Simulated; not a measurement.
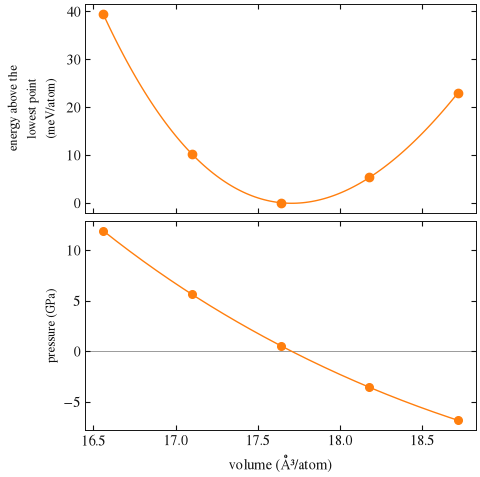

The picture above shows the energy above the lowest point and pressure against volume for Au, space group Fm-3m (No. 225) (one of a set of cubic test structures, which need not be the stable phase).

Calculation (development build): equation of state of a cubic crystal from periodic Kohn-Sham density functional theory without spin, third-order Birch-Murnaghan fit to the free energies; pressure corrected for the finite basis. Level: HSE06, no spin-orbit coupling.

structure type fcc; atoms in cell 1; space group number 225; lattice centring face-centred primitive; k mesh 6×6×6; occupation method Fermi–Dirac; occupation width 0.1 eV; wave cutoff 420 eV; datasets soft-1 PAW; density tolerance 1e-10 eV; bands 14; density cutoff ratio 4; search for lower states default; exchange singularity Wigner-Seitz.

Question: How stiff is the solid, and where is its volume at rest?

Answer: A third-order Birch–Murnaghan fit gives V0 = 17.71 Å³/atom, B0 = 146 GPa and B′ = 6.0.

Question: How does the pressure vary with volume?

Answer: It falls from 11.9 GPa at volume 16.56 Å³/atom to −6.8 GPa at 18.72 Å³/atom, and changes sign near 17.71 Å³/atom.

Note: coarse k-mesh, values are not converged in k.
